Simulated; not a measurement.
## SrAgCl3 (model cell, started as cubic perovskite with Sr in the octahedra): phonons and vibrational spectra

How does SrAgCl3 (model cell, started as cubic perovskite with Sr in the octahedra) vibrate, and is this structure a minimum?

Program: an electronic-structure code. Level of theory: DFT PBEsol, scalar-relativistic, plane waves, PAW; PAW set soft_1. Results are calculated unless marked as measured.

The structure was built from a prototype and need not be the compound's stable phase.

## (1) Set-up

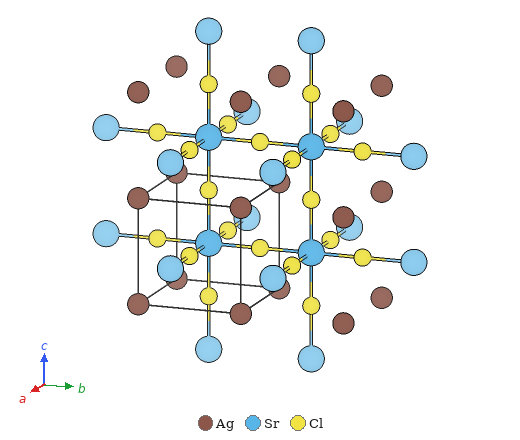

The starting structure, seen slightly off an axis (silver brown, strontium blue, chlorine yellow). 1×2×2 cells are drawn. Some periodic images of atoms are drawn too.

## (2) Relaxation

Harmonic phonons are second derivatives at a point where the forces vanish, and they are wanted at zero stress, so atoms and cell are relaxed first.

input.yaml reads:

```yaml
crystal:
  lattice:
    - [5.8604, 0.0, 0.0]
    - [0.0, 5.8604, 0.0]
    - [0.0, 0.0, 5.8604]
  atoms:
    - { symbol: Ag, position: [0.0, 0.0, 0.0] }
    - { symbol: Sr, position: [0.5, 0.5, 0.5] }
    - { symbol: Cl, position: [0.5, 0.5, 0.0] }
    - { symbol: Cl, position: [0.5, 0.0, 0.5] }
    - { symbol: Cl, position: [0.0, 0.5, 0.5] }
kpoints:
  mp_grid: { grid: [4, 4, 4] }
hamiltonian:
  xc: pbesol
  pseudopotentials: { kind: paw, paw: { folder: soft_1 }, xc_functional: pbe }
scf:
  occupations: { method: gaussian, width: 0.02 }
output:
  forces: true
  stress: true
  eigenvalues: true
relax:
  adjacent_minimum: "off"
  f_tol: 0.005
  max_steps: 80
  cell: { stress_tol: 0.05 }
```

On the command line:

```
$ dft run input.yaml --threads 4 --pin off --max-ram 16384MiB --backend cpu --events-out ev --progress --plain --runs-dir out
```

Numbers of over 12 decimals in the logs are rounded to 6 here.

Output:

```text
Engine: dft, aarch64-unknown-linux-gnu
Pseudopotentials: kind: paw
Pseudopotential: Ag, paw, valence charge 19, recommended cutoff 420 eV (normal), soft_1/Ag.paw
Pseudopotential: Sr, paw, valence charge 10, recommended cutoff 420 eV (normal), soft_1/Sr.paw
Pseudopotential: Cl, paw, valence charge 7, recommended cutoff 420 eV (normal), soft_1/Cl.paw
Functional definition: PBEsol
  exchange = pbesol_x
  correlation = pbesol_c
Crystal: 5 atoms, lattice volume = 201.271 Å³
Basis set: ecut = 420 eV, 3887 PW (Γ), exchange–correlation on 80×80×80 points (8 copies of the dense FFT grid, shifted against one another)
Bands: 30, of which v1, the nominal top of the filled ones, is band 25 counted from 1 (24 counted from 0)
Symmetry: 48 space group operations
Space group: Pm-3m (ITA 221), of the structure as read, at distance tolerance 5.9e-5 Å
k-points: 10 of 64
Non-local potential: Ag, projectors of the file, l = 0: 3, l = 1: 2, l = 2: 2, l = 3: 1
Non-local potential: Sr, projectors of the file, l = 0: 3, l = 1: 2, l = 2: 2
Non-local potential: Cl, projectors of the file, l = 0: 2, l = 1: 2, l = 2: 1
PAW form: soft (Blöchl's): semilocal exchange-correlation on the pseudo side does not see the compensation charge
PAW frozen core: Ag, regenerated for the run's functional, and the local potential with it (the file was generated under x = pbe(κ = 0.804, μ = 0.219515), c = pbe(β = 0.066725))
PAW frozen core: Sr, regenerated for the run's functional, and the local potential with it (the file was generated under x = pbe(κ = 0.804, μ = 0.219515), c = pbe(β = 0.066725))
PAW frozen core: Cl, regenerated for the run's functional, and the local potential with it (the file was generated under x = pbe(κ = 0.804, μ = 0.219515), c = pbe(β = 0.066725))
PAW one-centre angular grid: Ag, 590 points (default); XC on 64 Gauss nodes
PAW one-centre angular grid: Sr, 110 points (default); XC on 64 Gauss nodes
PAW one-centre angular grid: Cl, 110 points (default); XC on 64 Gauss nodes
Initial density: superposition of atomic densities (chi_scale 0.1, normalization cell), built separately for each of the 2 bonded fragments (scf.initial_density.interfragment_charge_transfer: auto; true builds it for the cell as a whole; a typed value also counts as a typed key of the start: scf.initial_density.chi_scale says what that changes, if anything)
Initial wavefunctions: pseudopotential atomic-orbital guess
Functional: x = pbesol(κ = 0.804, μ = 0.123457), c = pbesol(β = 0.046)
SCF iter   1: F=—  HF=-14205.260753 eV  |F-HF|=—  |Δ(HF+E_count)|=         —  Δρ=2.94e-2  dr2=5.71e0  ethr=3.10e-3  ⟨swp⟩=12.4  Hψ=1840  notcnv=0
preconditioner: auto → Resta (q_TF=auto, 2.163 Å⁻¹)  ε∞=5.7  [insulator: Δε(μ)=2.086 eV  Ē_g=7.041 eV  σ=0.020 eV  W_gap=1.00  n_scr=32 (ndim 8)  ℏωp=15.3 eV  f_vac=0.087  D(μ)=0.00/eV (n_scr^D=0)  ε∞_Penn≈5.7]
SCF iter   2: F=—  HF=-14203.660641 eV  |F-HF|=—  |Δ(HF+E_count)|=    1.60e0  Δρ=1.64e-2  dr2=2.50e0  ethr=3.10e-3  ⟨swp⟩=3.9  Hψ=702  notcnv=0  defer=10
SCF iter   3: F=—  HF=-14202.451596 eV  |F-HF|=—  |Δ(HF+E_count)|=    1.21e0  Δρ=6.47e-3  dr2=2.70e-1  ethr=3.10e-3  ⟨swp⟩=3.9  Hψ=682  notcnv=0  defer=10
SCF iter   4: F=—  HF=-14202.359104 eV  |F-HF|=—  |Δ(HF+E_count)|=   9.25e-2  Δρ=4.35e-3  dr2=4.01e-2  ethr=5.39e-4  ⟨swp⟩=3.9  Hψ=614  notcnv=0  defer=10
SCF iter   5: F=—  HF=-14202.354623 eV  |F-HF|=—  |Δ(HF+E_count)|=   4.48e-3  Δρ=1.33e-3  dr2=3.83e-3  ethr=8.02e-5  ⟨swp⟩=2.9  Hψ=685  notcnv=0  defer=10
SCF iter   6: F=—  HF=-14202.357105 eV  |F-HF|=—  |Δ(HF+E_count)|=   2.48e-3  Δρ=4.25e-4  dr2=4.93e-4  ethr=7.67e-6  ⟨swp⟩=2.9  Hψ=545  notcnv=0  defer=10
SCF iter   7: F=—  HF=-14202.358079 eV  |F-HF|=—  |Δ(HF+E_count)|=   9.75e-4  Δρ=7.97e-5  dr2=2.54e-5  ethr=9.86e-7  ⟨swp⟩=2.0  Hψ=506  notcnv=0  defer=10
SCF iter   8: F=—  HF=-14202.358287 eV  |F-HF|=—  |Δ(HF+E_count)|=   2.07e-4  Δρ=2.22e-5  dr2=1.81e-6  ethr=5.08e-8  ⟨swp⟩=2.0  Hψ=485  notcnv=0  defer=10
SCF iter   9: F=—  HF=-14202.358293 eV  |F-HF|=—  |Δ(HF+E_count)|=   6.14e-6  Δρ=6.19e-6  dr2=1.32e-7  ethr=3.61e-9  ⟨swp⟩=2.0  Hψ=495  notcnv=0  defer=10
SCF iter  10: F=-14202.358293 eV  HF=-14202.358293 eV  |F-HF|=2.11e-8  |Δ(HF+E_count)|=   5.11e-7  Δρ=1.56e-6  dr2=7.27e-9  ethr=2.00e-10  ⟨swp⟩=14.4  Hψ=1832  notcnv=0
SCF 1 converged in 10 iterations: F = -14202.358293 eV  dr2 = 7.27e-9
  greatest PAW one-centre occupation: 1.000 electrons in one spin orbital (limit 2), on the Ag atom at site 0 (counted from 0), in its partial waves of l = 0
relax step   1: F+E_penalty+E_count = -14202.35829337 eV  Δ(F+E_penalty+E_count) = +0.000e0 eV  max|allowed force component| = 6.469e-30 eV/Å  Δτ_max = 0.0000 Å  P = -2.960 GPa  Ω = 201.271 Å³  (10 SCF iters, dr2 threshold 1.00e-7 eV, accepted)
Crystal: 5 atoms, lattice volume = 185.806 Å³
Basis set: ecut = 420 eV, 3695 PW (Γ), exchange–correlation on 80×80×80 points (8 copies of the dense FFT grid, shifted against one another)
Initial density: handed on by an earlier stage of this run
Initial wavefunctions: those handed on with the density
iter 1 solved again at ethr=8.29e-5 eV; its pass at ethr=3.10e-3 eV (dr2=4.14e-2 eV) is discarded
SCF iter   1: F=—  HF=-14202.625619 eV  |F-HF|=—  |Δ(HF+E_count)|=         —  Δρ=3.05e-3  dr2=4.52e-2  ethr=8.29e-5  ⟨swp⟩=2.5  Hψ=1850  notcnv=0
preconditioner: auto → Resta (q_TF=auto, 2.192 Å⁻¹)  ε∞=3.7  [insulator: Δε(μ)=1.160 eV  Ē_g=10.396 eV  σ=0.020 eV  W_gap=1.00  n_scr=26 (ndim 8)  ℏωp=17.2 eV  f_vac=0.118  D(μ)=0.00/eV (n_scr^D=0)  ε∞_Penn≈3.7]
SCF iter   2: F=—  HF=-14202.611218 eV  |F-HF|=—  |Δ(HF+E_count)|=   1.44e-2  Δρ=1.58e-3  dr2=1.35e-2  ethr=8.29e-5  ⟨swp⟩=3.2  Hψ=469  notcnv=0
SCF iter   3: F=—  HF=-14202.605611 eV  |F-HF|=—  |Δ(HF+E_count)|=   5.61e-3  Δρ=5.26e-4  dr2=1.34e-3  ethr=2.71e-5  ⟨swp⟩=3.8  Hψ=613  notcnv=0
SCF iter   4: F=—  HF=-14202.605263 eV  |F-HF|=—  |Δ(HF+E_count)|=   3.48e-4  Δρ=2.09e-4  dr2=1.21e-4  ethr=2.68e-6  ⟨swp⟩=3.3  Hψ=638  notcnv=0
SCF iter   5: F=—  HF=-14202.605409 eV  |F-HF|=—  |Δ(HF+E_count)|=   1.47e-4  Δρ=1.01e-4  dr2=2.12e-5  ethr=2.42e-7  ⟨swp⟩=2.0  Hψ=559  notcnv=0
SCF iter   6: F=—  HF=-14202.605416 eV  |F-HF|=—  |Δ(HF+E_count)|=   6.84e-6  Δρ=2.56e-5  dr2=1.85e-6  ethr=4.23e-8  ⟨swp⟩=2.1  Hψ=527  notcnv=0
SCF iter   7: F=-14202.605421 eV  HF=-14202.605421 eV  |F-HF|=2.73e-7  |Δ(HF+E_count)|=   4.31e-6  Δρ=5.44e-6  dr2=9.08e-8  ethr=1.00e-9  ⟨swp⟩=9.1  Hψ=1537  notcnv=0
SCF 2 converged in 7 iterations: F = -14202.605421 eV  dr2 = 9.08e-8
relax step   2: F+E_penalty+E_count = -14202.60542088 eV  Δ(F+E_penalty+E_count) = -2.471e-1 eV  max|allowed force component| = 2.787e-30 eV/Å  Δτ_max = 0.0000 Å  P = -2.058 GPa  Ω = 185.806 Å³  energy of the carried Pulay correction = +9.020e-4 eV  (7 SCF iters, dr2 threshold 5.00e-7 eV, accepted)
Crystal: 5 atoms, lattice volume = 159.272 Å³
Basis set: ecut = 420 eV, 3119 PW (Γ), exchange–correlation on 80×80×80 points (8 copies of the dense FFT grid, shifted against one another)
iter 1 solved again at ethr=3.05e-4 eV; its pass at ethr=3.10e-3 eV (dr2=1.53e-1 eV) is discarded
SCF iter   1: F=—  HF=-14202.789612 eV  |F-HF|=—  |Δ(HF+E_count)|=         —  Δρ=6.20e-3  dr2=1.54e-1  ethr=3.05e-4  ⟨swp⟩=1.4  Hψ=2081  notcnv=0
preconditioner: auto → Resta (q_TF=auto, 2.249 Å⁻¹)  ε∞=4.0  [insulator: Δε(μ)=1.254 eV  Ē_g=10.668 eV  σ=0.020 eV  W_gap=1.00  n_scr=26 (ndim 8)  ℏωp=18.6 eV  f_vac=0.061  D(μ)=0.00/eV (n_scr^D=0)  ε∞_Penn≈4.0]
SCF iter   2: F=—  HF=-14202.739733 eV  |F-HF|=—  |Δ(HF+E_count)|=   4.99e-2  Δρ=3.36e-3  dr2=5.02e-2  ethr=3.05e-4  ⟨swp⟩=3.4  Hψ=491  notcnv=0
SCF iter   3: F=—  HF=-14202.717739 eV  |F-HF|=—  |Δ(HF+E_count)|=   2.20e-2  Δρ=1.23e-3  dr2=4.04e-3  ethr=1.00e-4  ⟨swp⟩=4.0  Hψ=678  notcnv=0
SCF iter   4: F=—  HF=-14202.716725 eV  |F-HF|=—  |Δ(HF+E_count)|=   1.01e-3  Δρ=5.63e-4  dr2=5.69e-4  ethr=8.09e-6  ⟨swp⟩=2.4  Hψ=668  notcnv=0  defer=10
SCF iter   5: F=—  HF=-14202.716739 eV  |F-HF|=—  |Δ(HF+E_count)|=   1.38e-5  Δρ=1.65e-4  dr2=6.16e-5  ethr=1.14e-6  ⟨swp⟩=2.0  Hψ=467  notcnv=0  defer=10
SCF iter   6: F=—  HF=-14202.716840 eV  |F-HF|=—  |Δ(HF+E_count)|=   1.02e-4  Δρ=4.75e-5  dr2=5.11e-6  ethr=1.23e-7  ⟨swp⟩=2.3  Hψ=480  notcnv=0  defer=10
SCF iter   7: F=-14202.716851 eV  HF=-14202.716851 eV  |F-HF|=4.94e-7  |Δ(HF+E_count)|=   1.04e-5  Δρ=8.90e-6  dr2=1.71e-7  ethr=1.00e-9  ⟨swp⟩=9.5  Hψ=1760  notcnv=0
SCF 3 converged in 7 iterations: F = -14202.716851 eV  dr2 = 1.71e-7
relax step   3: F+E_penalty+E_count = -14202.71685122 eV  Δ(F+E_penalty+E_count) = -1.114e-1 eV  max|allowed force component| = 3.334e-29 eV/Å  Δτ_max = 0.0000 Å  P = +1.226 GPa  Ω = 159.272 Å³  energy of the carried Pulay correction = +2.782e-3 eV  (7 SCF iters, dr2 threshold 5.00e-7 eV, accepted)
[...]
relax step   4: F+E_penalty+E_count = -14202.74200468 eV  Δ(F+E_penalty+E_count) = -2.515e-2 eV  max|allowed force component| = 3.829e-29 eV/Å  Δτ_max = 0.0000 Å  P = -0.228 GPa  Ω = 168.238 Å³  energy of the carried Pulay correction = +2.092e-3 eV  (7 SCF iters, dr2 threshold 5.00e-7 eV, accepted)
[...]
relax step   5: F+E_penalty+E_count = -14202.74325589 eV  Δ(F+E_penalty+E_count) = -1.251e-3 eV  max|allowed force component| = 4.339e-30 eV/Å  Δτ_max = 0.0000 Å  P = -0.019 GPa  Ω = 166.765 Å³  energy of the carried Pulay correction = +2.201e-3 eV  (6 SCF iters, dr2 threshold 1.30e-7 eV, accepted)
Initial wavefunctions: pseudopotential atomic-orbital guess (no wavefunctions were taken with the density)
iter 1 solved again at ethr=7.06e-7 eV; its pass at ethr=3.10e-3 eV (dr2=3.53e-4 eV) is discarded
SCF iter   1: F=—  HF=-14202.741193 eV  |F-HF|=—  |Δ(HF+E_count)|=         —  Δρ=1.93e-4  dr2=7.84e-6  ethr=7.06e-7  ⟨swp⟩=4.0  Hψ=2623  notcnv=0
preconditioner: auto → Resta (q_TF=auto, 2.232 Å⁻¹)  ε∞=4.0  [insulator: Δε(μ)=1.309 eV  Ē_g=10.545 eV  σ=0.020 eV  W_gap=1.00  n_scr=26 (ndim 8)  ℏωp=18.2 eV  f_vac=0.078  D(μ)=0.00/eV (n_scr^D=0)  ε∞_Penn≈4.0]
SCF iter   2: F=—  HF=-14202.741283 eV  |F-HF|=—  |Δ(HF+E_count)|=   9.06e-5  Δρ=9.49e-5  dr2=2.62e-6  ethr=1.57e-8  ⟨swp⟩=2.0  Hψ=529  notcnv=0
SCF iter   3: F=—  HF=-14202.741277 eV  |F-HF|=—  |Δ(HF+E_count)|=   5.88e-6  Δρ=2.84e-5  dr2=1.69e-7  ethr=5.25e-9  ⟨swp⟩=2.0  Hψ=352  notcnv=0
SCF iter   4: F=—  HF=-14202.741278 eV  |F-HF|=—  |Δ(HF+E_count)|=   2.64e-7  Δρ=1.45e-6  dr2=3.26e-9  ethr=3.39e-10  ⟨swp⟩=2.0  Hψ=496  notcnv=0
SCF iter   5: F=—  HF=-14202.741278 eV  |F-HF|=—  |Δ(HF+E_count)|=   2.71e-9  Δρ=4.20e-7  dr2=3.49e-10  ethr=6.51e-12  ⟨swp⟩=2.3  Hψ=553  notcnv=0
SCF iter   6: F=-14202.741278 eV  HF=-14202.741278 eV  |F-HF|=4.18e-11  |Δ(HF+E_count)|=  7.28e-12  Δρ=1.05e-7  dr2=2.97e-11  ethr=1.00e-12  ⟨swp⟩=6.2  Hψ=1265  notcnv=0
SCF 6 converged in 6 iterations: F = -14202.741278 eV  dr2 = 2.97e-11
relax step   6: F+E_penalty+E_count = -14202.74127768 eV  Δ(F+E_penalty+E_count) = +1.978e-3 eV  max|allowed force component| = 7.573e-30 eV/Å  Δτ_max = 0.0000 Å  P = -0.023 GPa  Ω = 166.765 Å³  stress off target by 2.32e-2 GPa  SCF on the basis re-selected at this cell (its energy is not comparable with the rows above)  (6 SCF iters)
basis re-selected at this cell: Δ(F+E_penalty+E_count) = +1.978e-3 eV, ΔP = -0.005 GPa vs the last step (what re-selecting the basis moved, of the pressure what is left beyond the Pulay correction that the steps carried, after the strain that the cell walked since its last selection, with what the two solves' SCF thresholds leave and, on support functions, any second-order correction that the steps lacked; it is no m [...]
SCF converged after 6 iterations
Free energy (F): -14202.741278 eV
Harris-Foulkes:  -14202.741278 eV  (|F-HF|=4.18e-11)
Internal energy: -14202.741278 eV  (E = F + TS)
E sigma→0 (E₀):  -14202.741278 eV
Fermi energy:    2.217154 eV
--- Per-component energies (eV) ---
  E_band       = -679.551573
  E_kinetic    = 1160.178552
  E_local      = -5225.306922  (includes V_loc(G=0)·N_el)
  E_nonlocal   = 368.250296
  E_hartree    = 2137.370497
  E_xc         = -646.757556
  E_vxc        = -698.420592  (∫ρ·V_xc dr)
  E_paw        = -8457.336756  (= ΣΔE_a)
  E_vpaw       = -558.994662  (= ΣTr[D̂ρ^β])
  E_aug_tail   = 0.000688  (compensation charges beyond the density's cutoff)
  E_ewald      = -3539.832461
  E_core_change = 0.692385  (= ΣΔE_core)
  E_smearing   = -0.000000  (= −TS)
  E_closure    = -0.000000  (closes the sum)
  Σ components = -14202.741278   (vs F -14202.741278, Δ=0.00e0)
--- Forces (eV/Å), atoms counted from 1 ---
  atom   1  Ag     0.00000000    -0.00000000    -0.00000000
  atom   2  Sr    -0.00000000     0.00000000    -0.00000000
  atom   3  Cl     0.00000000     0.00000000    -0.00000000
  atom   4  Cl    -0.00000000    -0.00000000    -0.00000000
  atom   5  Cl     0.00000000    -0.00000000     0.00000000
  max |Σ_I F_I| component: 4.21e-30 eV/Å
--- Stress (GPa, compression-positive) ---
       -0.023150      -0.000000       0.000000
       -0.000000      -0.023150      -0.000000
        0.000000      -0.000000      -0.023150
  P = ⅓ Tr σ = -0.0232 GPa (-0.232 kbar)
--- Band table (eV; the first three rows and the last of 10) ---
  k-point 0: bands = [... 21 lower, 1.0821, 1.3276, 1.3276, 1.3276, 2.8714, 7.7136, 7.7136, 7.7136, ... 1 higher]
  k-point 1: bands = [... 21 lower, 0.9863, 1.0690, 1.2926, 1.2926, 3.3859, 7.6757, 7.7600, 8.0592, ... 1 higher]
  k-point 2: bands = [... 21 lower, 0.7438, 1.0566, 1.2938, 1.2938, 3.9424, 6.7328, 7.8091, 8.2042, ... 1 higher]
  k-point 9: bands = [... 21 lower, 0.0929, 1.5494, 1.5494, 1.5494, 3.3212, 8.6705, 8.6705, 8.6705, ... 1 higher]
--- Relaxed structure (5 steps of the walk, 5 accepted, 1 SCFs on fresh bases) ---
  F+E_penalty+E_count = -14202.74127768 eV   max|allowed force component| = 7.573e-30 eV/Å   (the final SCF, on the basis selected at the relaxed cell)
  cell:  # Å, volume = 166.7652 Å³
    - [5.504296, 0, 0]
    - [0, 5.504296, 0]
    - [0, 0, 5.504296]
  atoms:
    - { symbol: Ag, position: [0, 0, 0] }
    - { symbol: Sr, position: [0.5, 0.5, 0.5] }
    - { symbol: Cl, position: [0.5, 0.5, 0] }
    - { symbol: Cl, position: [0.5, 0, 0.5] }
    - { symbol: Cl, position: [0, 0.5, 0.5] }
```

Wall time 8.7 s (4 threads of Arm Neoverse V1, shared host); peak memory 0.49 GiB; 31 s of CPU time.

The steps of the relaxation:

| step | energy less that of the first step (eV) | largest force component (eV/Å) | pressure (GPa) | volume (Å³) |
| --- | --- | --- | --- | --- |
| 1 | 0.0000 | 0.0000 | -2.96 | 201.27 |
| 2 | -0.2471 | 0.0000 | -2.06 | 185.81 |
| 3 | -0.3586 | 0.0000 | 1.23 | 159.27 |
| 4 | -0.3837 | 0.0000 | -0.23 | 168.24 |
| 5 | -0.3850 | 0.0000 | -0.02 | 166.77 |
| 6* | -0.3830 | 0.0000 | -0.02 | 166.77 |

Relaxation steps marked * repeat the geometry before them on a plane-wave basis chosen anew for their cell, so energy and pressure can jump there.

Forces are held to the 48 operations that the run works with; a distortion that breaks them can't arise in this run.

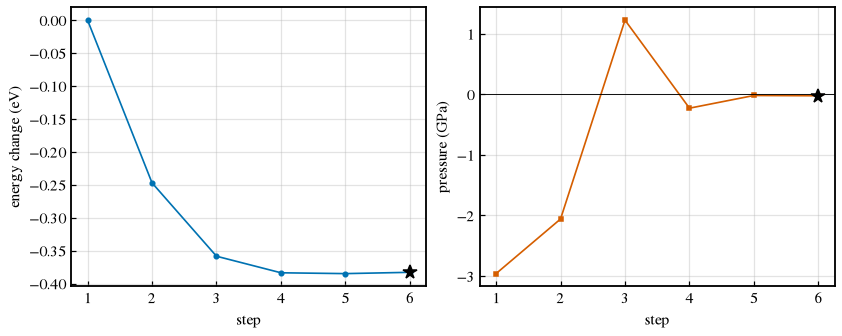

Energy and pressure along the relaxation. Stars mark steps on a basis chosen anew.

| conventional cell, symmetrised | before | after | change |
| --- | --- | --- | --- |
| a (Å) | 5.860 | 5.504 | -6.1 % |
| b (Å) | 5.860 | 5.504 | -6.1 % |
| c (Å) | 5.860 | 5.504 | -6.1 % |
| volume (Å³/atom) | 40.25 | 33.35 | -17.1 % |

Final coordinates:

```xyz
5
Lattice="5.5043 0.0000 0.0000 0.0000 5.5043 0.0000 0.0000 0.0000 5.5043" Properties=species:S:1:pos:R:3 pbc="T T T"
Ag    0.0000    0.0000    0.0000
Sr    2.7521    2.7521    2.7521
Cl    2.7521    2.7521    0.0000
Cl    2.7521    0.0000    2.7521
Cl    0.0000    2.7521    2.7521
```

Numbers from this step:

* pressure: -0.02315 GPa
* gap on the k-mesh: 1.309 eV
* volume per atom: 33.35 Å³
* direct gap on mesh: 1.544 eV

In this step the volume went from 40.25 to 33.35 Å³/atom.

## (3) Bringing the structure to rest

The relaxation is repeated from its end on the same settings, as a check that it has come to rest.

input.yaml: that of step 2 with these lines changed.

```diff
@@ -2,5 +2,5 @@
   lattice:
-    - [5.8604, 0.0, 0.0]
-    - [0.0, 5.8604, 0.0]
-    - [0.0, 0.0, 5.8604]
+    - [5.5042964179, 0.0, 0.0]
+    - [0.0, 5.5042964179, 0.0]
+    - [0.0, 0.0, 5.5042964179]
   atoms:
```

Output:

```text
[...]
Crystal: 5 atoms, lattice volume = 166.765 Å³
Basis set: ecut = 420 eV, 3239 PW (Γ), exchange–correlation on 80×80×80 points (8 copies of the dense FFT grid, shifted against one another)
Bands: 30, of which v1, the nominal top of the filled ones, is band 25 counted from 1 (24 counted from 0)
Symmetry: 48 space group operations
[...]
k-points: 10 of 64
[...]
--- Relaxed structure (1 steps of the walk, 1 accepted, 1 SCFs on fresh bases) ---
[...]
cell:  # Å, volume = 166.7652 Å³
    - [5.5042964179, 0.0, 0.0]
    - [0.0, 5.5042964179, 0.0]
    - [0.0, 0.0, 5.5042964179]
  atoms:
    - { symbol: Ag, position: [0.0, 0.0, 0.0] }
    - { symbol: Sr, position: [0.5, 0.5, 0.5] }
    - { symbol: Cl, position: [0.5, 0.5, 0.0] }
    - { symbol: Cl, position: [0.5, 0.0, 0.5] }
    - { symbol: Cl, position: [0.0, 0.5, 0.5] }
[key lines of the parts left out:]
SCF converged after 5 iterations
Free energy (F): -14202.741278 eV
Fermi energy:    2.217153 eV
P = ⅓ Tr σ = -0.0231 GPa (-0.231 kbar)
```

Wall time 2.9 s (4 threads); peak memory 0.46 GiB; 9.9 s of CPU time.

Little changed from the start: no atom moved by 0.005 Å and no cell edge by 0.1 %.

In this step the volume went from 33.35 to 33.35 Å³/atom.

## (4) Tight relaxation, k-mesh 4×4×4

Phonons need a cell at rest on their own settings, so the relaxation is repeated with tight tolerances on forces and stress on the k mesh and occupations of the first response run.

input.yaml: that of step 3 with these lines changed.

```diff
@@ -17,3 +17,3 @@
 scf:
-  occupations: { method: gaussian, width: 0.02 }
+  occupations: { method: fixed }
 output:
@@ -24,4 +24,4 @@
   adjacent_minimum: "off"
-  f_tol: 0.005
-  max_steps: 80
-  cell: { stress_tol: 0.05 }
+  f_tol: 0.001
+  max_steps: 60
+  cell: { stress_tol: 0.01 }
```

Output:

```text
[...]
Crystal: 5 atoms, lattice volume = 166.765 Å³
Basis set: ecut = 420 eV, 3239 PW (Γ), exchange–correlation on 80×80×80 points (8 copies of the dense FFT grid, shifted against one another)
Bands: 30, of which v1, the nominal top of the filled ones, is band 25 counted from 1 (24 counted from 0)
Symmetry: 48 space group operations
[...]
k-points: 10 of 64
[...]
--- Relaxed structure (2 steps of the walk, 2 accepted, 1 SCFs on fresh bases) ---
[...]
cell:  # Å, volume = 166.6687 Å³
    - [5.503234, 0, 0]
    - [0, 5.503234, 0]
    - [0, 0, 5.503234]
  atoms:
    - { symbol: Ag, position: [0, 0, 0] }
    - { symbol: Sr, position: [0.5, 0.5, 0.5] }
    - { symbol: Cl, position: [0.5, 0.5, 0] }
    - { symbol: Cl, position: [0.5, 0, 0.5] }
    - { symbol: Cl, position: [0, 0.5, 0.5] }
[key lines of the parts left out:]
SCF converged after 7 iterations
Free energy (F): -14202.741295 eV
Fermi energy:    1.567020 eV
P = ⅓ Tr σ = -0.0091 GPa (-0.091 kbar)
```

Run time: 3.5 s. Hardware: 4 threads; peak memory 0.46 GiB; 12 s of CPU time.

Little changed from the start: no atom moved by 0.005 Å and no cell edge by 0.1 %.

This step gave:

| Property | Result |
| --- | --- |
| pressure | -0.009071 GPa |
| volume per atom | 33.33 Å³ |

The forces vanish by symmetry and the pressure is -0.009 GPa, within the tolerances set. The cell now holds 33.33 Å³/atom.

(Part 1 of 3 ends here.)

[Logs are printed without paths, hosts, clocks, repeated set-up lines and the standing remarks that a program may print on its own settings, such as how far it seeks lower states.]

[Hosts, paths, dates, database ids (printed as entryN), source tags and the programs' standing remarks are cut or masked in the printed files.]
